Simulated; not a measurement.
FeNi₃

The calculation's input:

```
crystal:
  lattice:
    - [7.1, 0.0, 0.0]
    - [0.0, 7.1, 0.0]
    - [0.0, 0.0, 7.1]
  atoms:
    - { symbol: Ni, position: [0.0, 0.0, 0.0], spin: 0.6 }
    - { symbol: Fe, position: [0.0, 0.25, 0.25], spin: 2.7 }
    - { symbol: Ni, position: [0.25, 0.0, 0.25], spin: 0.6 }
    - { symbol: Ni, position: [0.25, 0.25, 0.0], spin: 0.6 }
    - { symbol: Ni, position: [0.0, 0.0, 0.5], spin: 0.6 }
    - { symbol: Ni, position: [0.0, 0.25, 0.75], spin: 0.6 }
    - { symbol: Ni, position: [0.25, 0.0, 0.75], spin: 0.6 }
    - { symbol: Ni, position: [0.25, 0.25, 0.5], spin: 0.6 }
    - { symbol: Ni, position: [0.0, 0.5, 0.0], spin: 0.6 }
    - { symbol: Ni, position: [0.0, 0.75, 0.25], spin: 0.6 }
    - { symbol: Fe, position: [0.25, 0.5, 0.25], spin: 2.7 }
    - { symbol: Ni, position: [0.25, 0.75, 0.0], spin: 0.6 }
    - { symbol: Ni, position: [0.0, 0.5, 0.5], spin: 0.6 }
    - { symbol: Fe, position: [0.0, 0.75, 0.75], spin: 2.7 }
    - { symbol: Ni, position: [0.25, 0.5, 0.75], spin: 0.6 }
    - { symbol: Fe, position: [0.25, 0.75, 0.5], spin: 2.7 }
    - { symbol: Ni, position: [0.5, 0.0, 0.0], spin: 0.6 }
    - { symbol: Ni, position: [0.5, 0.25, 0.25], spin: 0.6 }
    - { symbol: Ni, position: [0.75, 0.0, 0.25], spin: 0.6 }
    - { symbol: Ni, position: [0.75, 0.25, 0.0], spin: 0.6 }
    - { symbol: Ni, position: [0.5, 0.0, 0.5], spin: 0.6 }
    - { symbol: Ni, position: [0.5, 0.25, 0.75], spin: 0.6 }
    - { symbol: Ni, position: [0.75, 0.0, 0.75], spin: 0.6 }
    - { symbol: Ni, position: [0.75, 0.25, 0.5], spin: 0.6 }
    - { symbol: Fe, position: [0.5, 0.5, 0.0], spin: 2.7 }
    - { symbol: Ni, position: [0.5, 0.75, 0.25], spin: 0.6 }
    - { symbol: Fe, position: [0.75, 0.5, 0.25], spin: 2.7 }
    - { symbol: Ni, position: [0.75, 0.75, 0.0], spin: 0.6 }
    - { symbol: Fe, position: [0.5, 0.5, 0.5], spin: 2.7 }
    - { symbol: Ni, position: [0.5, 0.75, 0.75], spin: 0.6 }
    - { symbol: Ni, position: [0.75, 0.5, 0.75], spin: 0.6 }
    - { symbol: Fe, position: [0.75, 0.75, 0.5], spin: 2.7 }
magnetization:
  spin_polarized: true
scf:
  occupations: { method: methfessel_paxton, width: 0.1 }
output:
  forces: true
  stress: true
  eigenvalues: true
  populations: true
  write_density: true
  write_potential: true
  elf: true
  volumetric_format: npy
hamiltonian:
  xc: pbe
kpoints:
  mp_grid: { grid: [4, 4, 4] }
relax:
  f_tol: 0.02
  adjacent_minimum: "off"
  cell: { stress_tol: 0.05, fix: [shape] }
```

Command:

```sh
dft run input.yaml --threads 8 --pin off --max-ram 24576MiB --backend cpu --events-out ev --progress --plain --runs-dir out
```

Below, planes, directions and counts refer to the conventional cell (a = 7.09 Å, b = 7.09 Å, c = 7.09 Å, α = 90.00°, β = 90.00°, γ = 90.00°).

The fields are those of the run's last geometry, not of the input's.

Space group Pm; a generated structure, not necessarily the stable one; spin-polarised.

These are results of DFT PBE, scalar-relativistic, plane waves, PAW, not measurements.

Core electrons are frozen (PAW), and the valence fields are smoothed inside the atomic spheres.

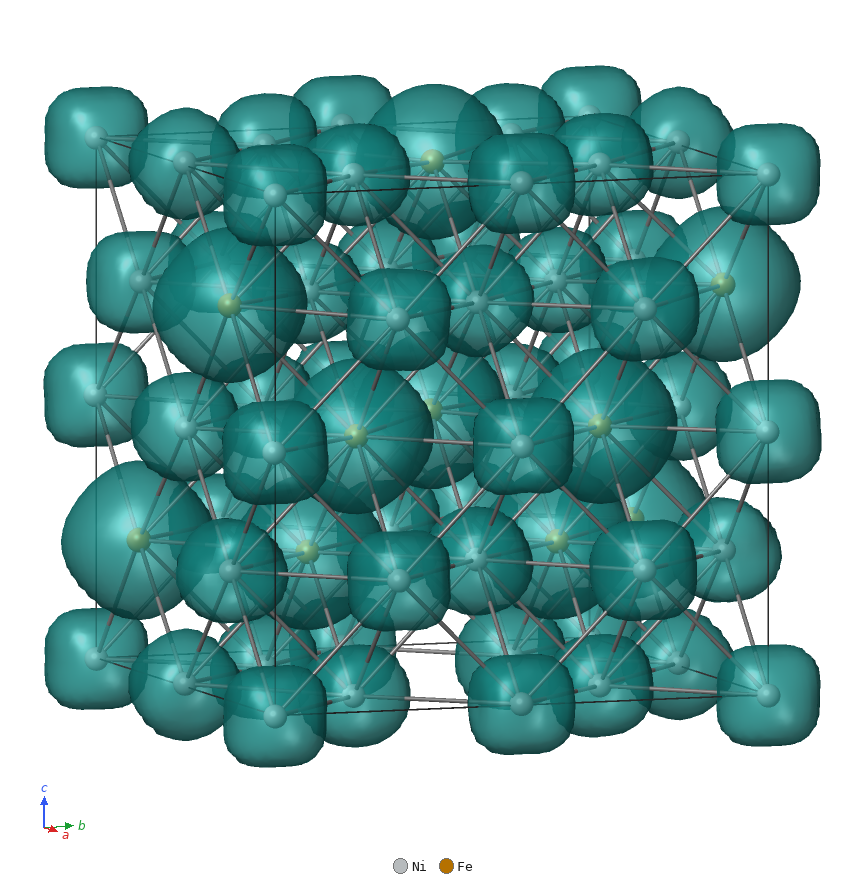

Figure 1. Isosurfaces of the spin density at +0.06 (teal) and −0.06 e/Å³ (pink), seen slightly off an axis. Sticks mark near contacts.

Which atoms carry the moments, and with what signs?

The largest spin moments sit on Fe: +2.7 μB (×8); Ni: +0.7 μB in one cell of 32 atoms, with smaller moments on other sites: Ni (up to +0.68 μB): parallel moments (a ferromagnetic arrangement) in this solution. The cell of the calculation (32 atoms) carries 35.8 μB of net spin moment. Only one sign reaches the isovalue.

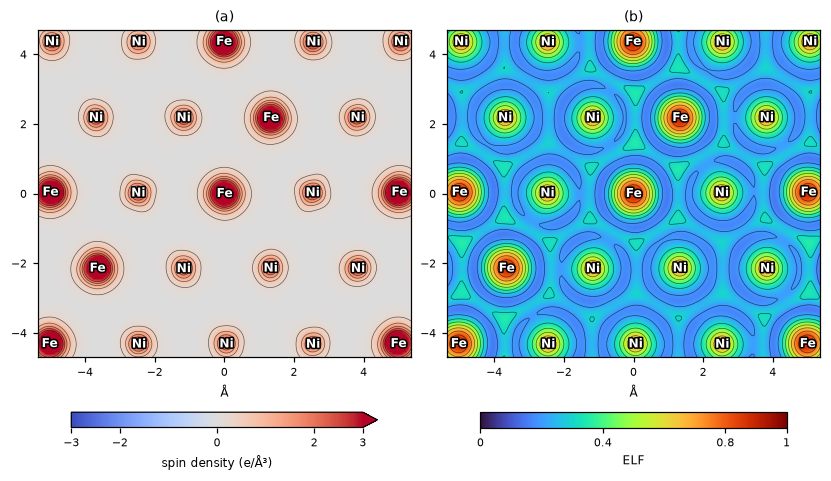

Figure 2. (a) spin density (up minus down); (b) electron localisation function on the (111) plane of the conventional cell.

Interpret the plot.

The plane passes through Fe and Ni nuclei. Fe–Ni (2.48 Å): the ELF is about 0.25 at the midpoint: no shared electron pair shows on this line. Ni–Ni (2.48 Å): the ELF is about 0.25 at the midpoint: no localised pair shows between them. Fe–Fe (2.56 Å): the ELF is about 0.25 at the midpoint; no shared electron pair shows on this line. Fe–Ni (2.49 Å): the ELF is about 0.25 at the midpoint; no localised pair shows between them. Ni–Ni (2.52 Å): the ELF is about 0.25 at the midpoint (no shared electron pair shows on this line). The features right at Fe and Ni lie inside the PAW spheres, where the map follows smoothed inner orbitals and isn't to be read closely.

Metal or insulator at this level of theory?

It is metallic or semimetallic at this level of theory: no gap opens.

Time and hardware: the PBE cell relaxation behind this (32 atoms in its input) took 67 min on 8 threads of Arm Neoverse N1, with a peak memory of 8.2 GiB. The host was shared, and the program was a development build.
